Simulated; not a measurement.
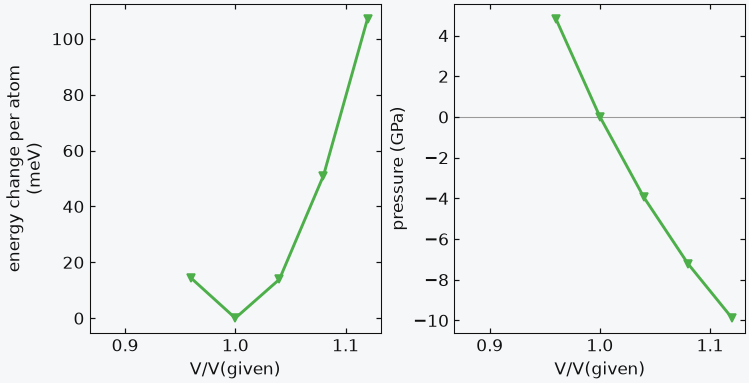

Plotted: energy change per atom and pressure against V/V(given) for W, space group Fd-3m (No. 227).

Structure:
```cif
data_structure
_symmetry_space_group_name_H-M 'P 1'
_symmetry_Int_Tables_number 1
_cell_length_a 4.1824
_cell_length_b 4.1824
_cell_length_c 4.1824
_cell_angle_alpha 60.000
_cell_angle_beta 60.000
_cell_angle_gamma 60.000
_cell_volume 51.73
loop_
_atom_site_label
_atom_site_type_symbol
_atom_site_fract_x
_atom_site_fract_y
_atom_site_fract_z
_atom_site_occupancy
W1 W 0.12500 0.12500 0.12500 1
W2 W 0.87500 0.87500 0.87500 1
```

Calculation: plane-wave DFT, scalar-relativistic PAW made under PBE with cores redone for the functional, no dispersion; the given relaxed cell is scaled uniformly, energy at zero smearing counts from the unscaled cell, pressure at the given Fermi-Dirac smearing is positive in compression. Level: BLYP, no spin polarisation.

wave cutoff 420 eV; smearing width 0.1 eV; k mesh 10×10×10.

V(given) is 25.87 Å³/atom.

The points at V/V(given) 0.88 and 0.92 are left out of the plot. What values does the calculation give there?

```csv
V/V(given),energy change per atom (meV),pressure (GPa)
0.88,153,17.84
0.92,63,10.69
```

Cost: 7 timed runs behind this (BLYP equation of state; inputs of 2 atoms) needed 1.8 to 2.8 s of wall time each (median 2.1 s), on 2 threads of Arm Neoverse N1. The hosts were shared, so the times are rough. The program was a development build.
